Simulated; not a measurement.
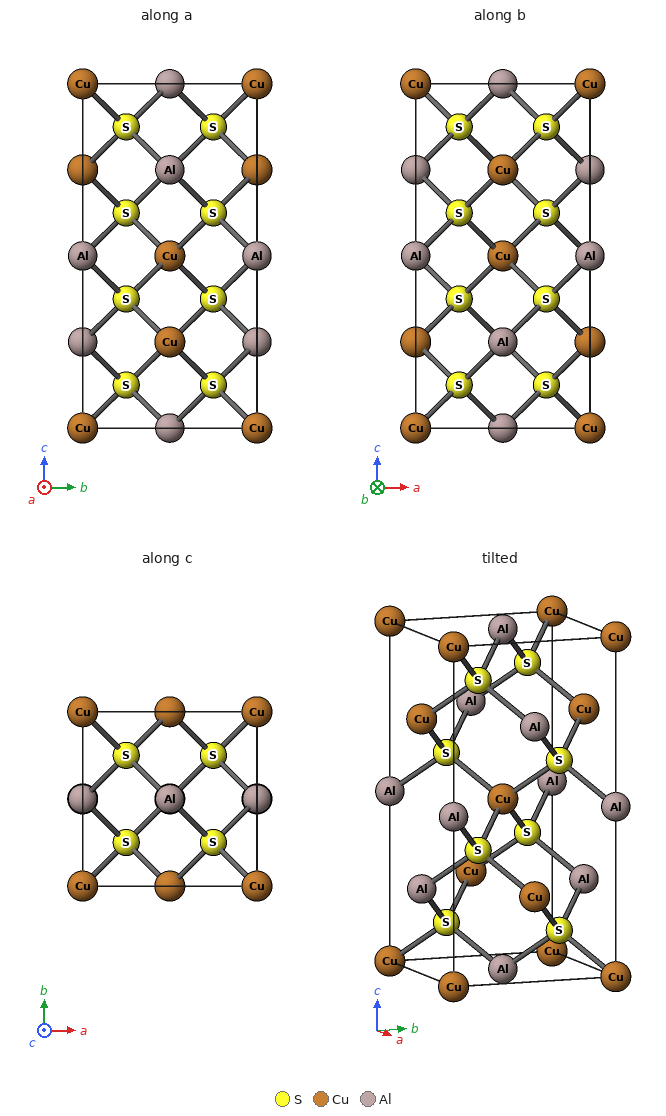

Crystal structure, ball-and-stick style, seen along the a axis, along the b axis, along the c axis and slightly off an axis. The lines enclose the conventional unit cell; boundary atoms appear with their images.

Lattice parameters: a = 5.3761 Å, b = 5.3761 Å, c = 10.6191 Å, α = 90.000°, β = 90.000°, γ = 90.000°.

Write the structure as a CIF in P1 with every atom of the cell.

```cif
data_structure
_symmetry_space_group_name_H-M 'P 1'
_symmetry_Int_Tables_number 1
_cell_length_a 5.3761
_cell_length_b 5.3761
_cell_length_c 10.6191
_cell_angle_alpha 90.000
_cell_angle_beta 90.000
_cell_angle_gamma 90.000
_cell_volume 306.92
loop_
_atom_site_label
_atom_site_type_symbol
_atom_site_fract_x
_atom_site_fract_y
_atom_site_fract_z
_atom_site_occupancy
S1 S 0.7500 0.7500 0.6250 1
S2 S 0.2500 0.7500 0.8750 1
S3 S 0.2500 0.2500 0.6250 1
S4 S 0.7500 0.2500 0.8750 1
Cu1 Cu 0.0000 0.0000 0.0000 1
Cu2 Cu 0.5000 0.0000 0.7500 1
Al1 Al 0.5000 0.5000 0.0000 1
Al2 Al 0.0000 0.5000 0.7500 1
S5 S 0.2500 0.2500 0.1250 1
S6 S 0.7500 0.2500 0.3750 1
S7 S 0.7500 0.7500 0.1250 1
S8 S 0.2500 0.7500 0.3750 1
Cu3 Cu 0.5000 0.5000 0.5000 1
Cu4 Cu 0.0000 0.5000 0.2500 1
Al3 Al 0.0000 0.0000 0.5000 1
Al4 Al 0.5000 0.0000 0.2500 1
```

About the cell: it is a generated cell, made by putting these elements into a known structure type (the compound may or may not exist in this form), and it is unrelaxed. A calculation with the program used it as input.

The run behind this (8 atoms in its input) took 1.7 min on one thread (processor not recorded). The program was a development build.
